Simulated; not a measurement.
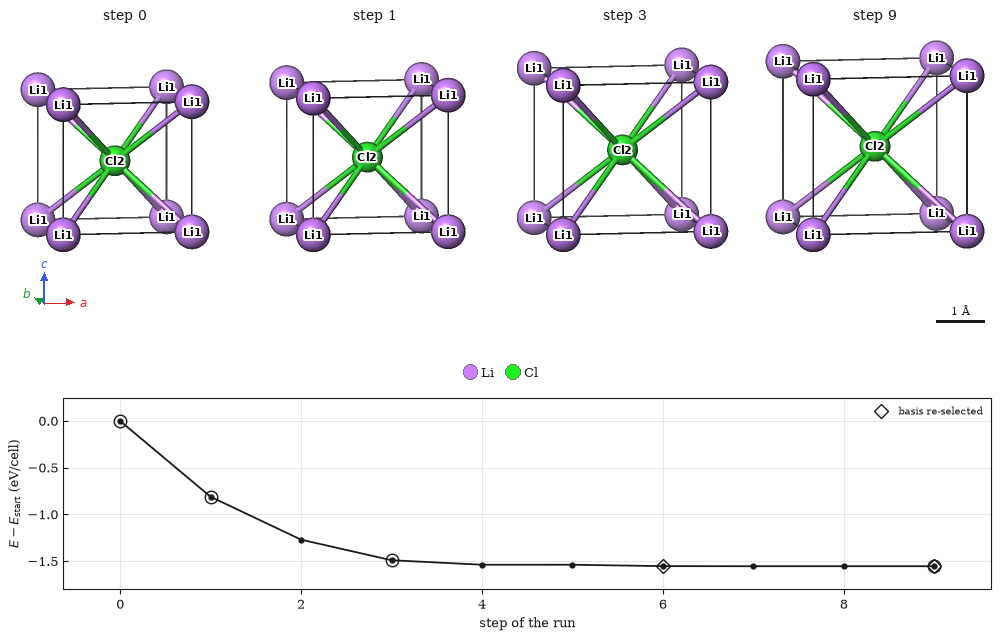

Frames of a relaxation of solid LiCl (built on the CsCl type), marked on the history of the run. The picture is a ball-and-stick view of the cell of the calculation, seen slightly off an axis.

The calculation used DFT, PBE, plane waves, PAW. Set-up: plane-wave cutoff 420 eV; k-point mesh 8 × 8 × 8; occupations fermi dirac; smearing width 0.02 eV; no spin polarisation; cell and atoms relaxed; force threshold 0.005 eV/Å.

Describe the path.

Answer. The atoms keep their places relative to the cell (all moves are under 0.005 Å). The drawn cell changes as follows: a = b = c 2.745 → 3.281 Å (+19.5 %); the volume changes by +70.8 %. Near-neighbour distances that change, for instance: Cl2–Cl2 2.745 → 3.281 Å, Li1–Cl2 2.377 → 2.841 Å. The space group stays Pm-3m (No. 221). Over 7 accepted moves (9 points after the start) the energy falls by 1.554 eV per cell of the calculation. All forces vanish by symmetry, so only the cell relaxes. The pressure goes from 54.82 to 0.00 GPa. The SCF was repeated twice at an unchanged geometry on a basis and grid sized afresh for the cell, which shifted the energy by 14.8 meV per cell of the calculation at most. Energy changes below include the shifts from bases selected anew. From step 0 to 1: volume +15.3 %, energy −0.811 eV per cell of the calculation. From step 1 to 3: volume +30.9 %, energy −0.679 eV per cell of the calculation. From step 3 to 9: volume +13.1 %, energy −64.1 meV per cell of the calculation.

```
step  E − E(0), meV/atom  pressure, GPa  volume, Å³/atom                      note
   0                0.00          54.82           10.343                          
   1             -405.31          29.51           11.930                          
   2             -634.75          14.22           13.672                          
   3             -744.80           4.84           15.620                          
   4             -768.80          -0.30           17.502                          
   5             -768.94          -0.01           17.362                          
   6             -776.33           0.57           17.362  same geometry, new basis
   7             -776.84           0.07           17.627                          
   8             -776.85           0.00           17.661                          
   9             -776.85           0.00           17.661  same geometry, new basis
```

Time and hardware: the PBE relaxation behind this (2 atoms in its input) needed 15 s (wall time) on 2 threads (processor not recorded). The command was `dft run input.yaml --threads 2 --pin off --max-ram 2211MiB --backend cpu --events-out ev --progress --plain --runs-dir out`. The program was a development build.
